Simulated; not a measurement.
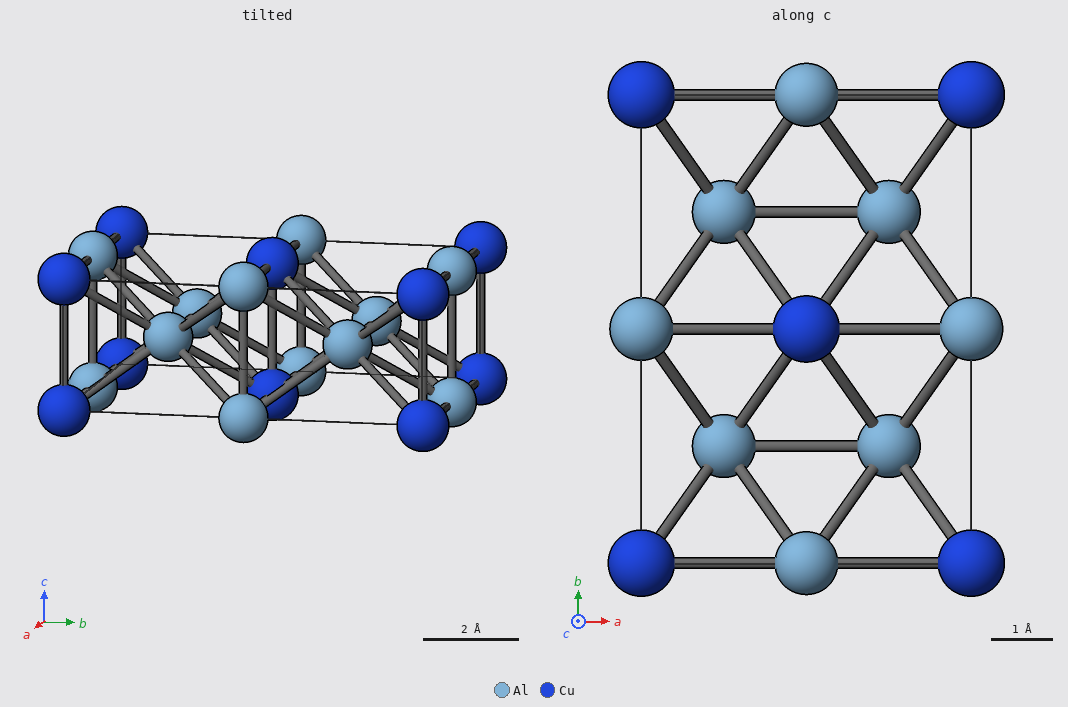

A ball-and-stick rendering, viewed slightly off an axis and along the c axis. Atoms at the boundary of the conventional unit cell (the box) are drawn once for each face, edge or corner they touch. Cell: a = 5.49 Å, b = 7.79 Å, c = 2.83 Å, α = 90.00°, β = 90.00°, γ = 90.00°.

The initial geometry was a structure type filled with these elements by a generator (whether the compound takes this form wasn't checked). Earlier steps of the study may have refined or changed the cell and positions. It went into a calculation with the program.

Question: Describe the crystal.

Answer: The structure is one of Al3Cu. Space group: Cmmm (No. 65). Lattice: base-centred orthorhombic. Counting shared atoms by their share gives 6 Al, 2 Cu, or 8 atoms. The neighbours of Cu are ten Al and two Cu in a cuboctahedral arrangement (about 2.8 Å to Al, 2.8 Å to Cu). Al takes two kinds of site: 4f with eight Al and four Cu in a cuboctahedral arrangement (about 2.7 to 2.8 Å to Al, 2.8 Å to Cu); 2b with ten Al and two Cu in a cuboctahedral arrangement (about 2.8 Å to Al, 2.7 Å to Cu). The bonds build a three-dimensional framework.

Method used: unnamed code, DFT r2SCAN, scalar-relativistic, plane waves, PAW. It ran with a cutoff energy of 500 eV, k-points about 0.14 Å⁻¹ apart, Gaussian smearing of 0.1 eV, no spin polarisation.

Question: What is the electronic character?

Answer: No gap: in this calculation bands cross the Fermi level.

Question: What net charge does each kind of atom have (Bader)?

Answer: Al +0.24 e; Cu -0.73 e.

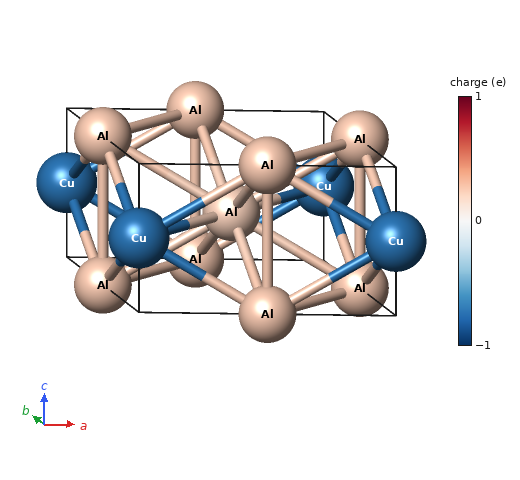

The atoms coloured by those charges. The run's cell of 4 atoms is drawn, so axes and origin can differ from the first picture.

Question: Has the structure come to rest?

Answer: No. All forces vanish to within 0.01 eV/Å. The pressure is -3.1 GPa, so the cell would contract.

Run time: the r2SCAN single point behind this (4 atoms in its input) needed 2.4 min of wall time on one thread of Arm Neoverse V2, with a peak memory of 0.88 GiB. Launch command: `dft run input.yaml --threads 1 --pin off --max-ram 3072MiB --backend cpu --events-out ev --progress --plain --runs-dir out`. The host was shared with other jobs. The program was a development build.
